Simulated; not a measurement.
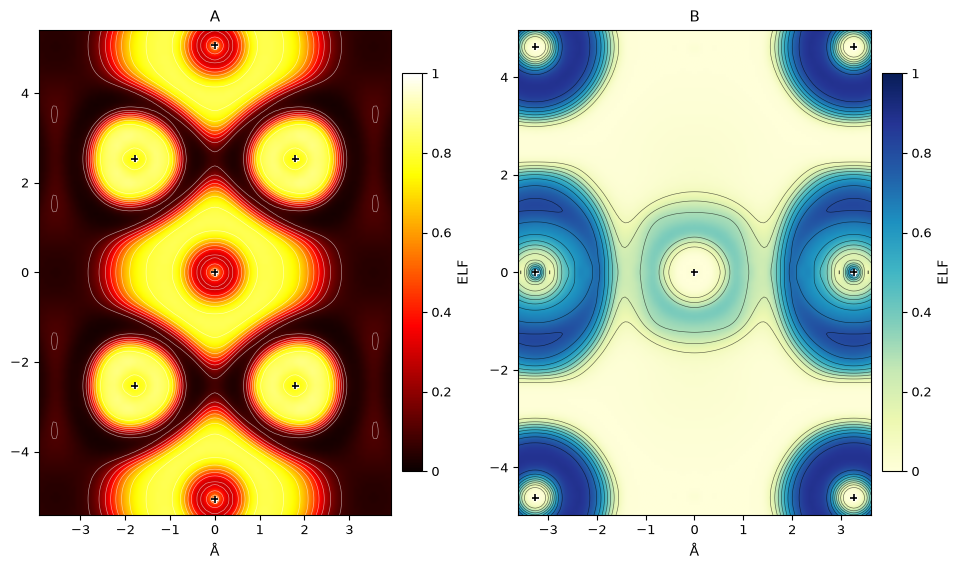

The electron localisation function of 2 systems, each on a plane through atoms (crosses mark nuclei in the plane).

The calculation used DFT, HSE06, plane waves, PAW.

System 1: RbSnI₃, the (11̄0) plane of the conventional cell. Space group Pm-3m; started from the cubic perovskite prototype, which need not be the ambient phase; changed on purpose from its base cell (hydrostatic strain +5.0%).

```
CELL_PARAMETERS angstrom
6.53533 0.00000 0.00000
0.00000 6.53533 0.00000
0.00000 0.00000 6.53533
ATOMIC_POSITIONS crystal
Rb 0.00000 0.00000 0.00000
Sn 0.50000 0.50000 0.50000
I 0.50000 0.50000 0.00000
I 0.50000 0.00000 0.50000
I 0.00000 0.50000 0.50000
```

System 2: Ca₂Si, the (110) plane of the conventional cell. Space group Fm-3m; started from the antifluorite prototype, which need not be the ambient phase.

```yaml
crystal:
  lattice:
    - [7.15943, 0.00000, 0.00000]
    - [0.00000, 7.15943, 0.00000]
    - [0.00000, 0.00000, 7.15943]
  atoms:
    - { symbol: Si, position: [0.00000, 0.00000, 0.00000] }
    - { symbol: Si, position: [0.50000, 0.50000, 0.00000] }
    - { symbol: Si, position: [0.50000, 0.00000, 0.50000] }
    - { symbol: Si, position: [0.00000, 0.50000, 0.50000] }
    - { symbol: Ca, position: [0.25000, 0.25000, 0.25000] }
    - { symbol: Ca, position: [0.75000, 0.75000, 0.25000] }
    - { symbol: Ca, position: [0.75000, 0.25000, 0.75000] }
    - { symbol: Ca, position: [0.25000, 0.75000, 0.75000] }
    - { symbol: Ca, position: [0.75000, 0.25000, 0.25000] }
    - { symbol: Ca, position: [0.25000, 0.75000, 0.25000] }
    - { symbol: Ca, position: [0.25000, 0.25000, 0.75000] }
    - { symbol: Ca, position: [0.75000, 0.75000, 0.75000] }
```

Match each panel to its system.

Panel A is system 2, Ca₂Si: the plane holds Si and Ca. Ca–Si (3.10 Å): the ELF peaks at about 0.85 in the valence shell of Si, 1.1 Å from its nucleus, and is about 0.50 at the midpoint. Panel B is system 1, RbSnI₃: the plane holds Rb, Sn and I. Sn–I (3.27 Å): the ELF peaks at about 0.70 in the valence shell of I, 1.3 Å from its nucleus, and drops to about 0.20 between the two atoms.

Two timed runs behind this (HSE06 single point; inputs of 3 to 5 atoms) took 3.2 min of wall time each, on 2 threads (processor not recorded). Launch command: `dft run input.yaml --threads 2 --pin off --max-ram 2211MiB --backend cpu --events-out ev --progress --plain --runs-dir out`. The program was a development build.
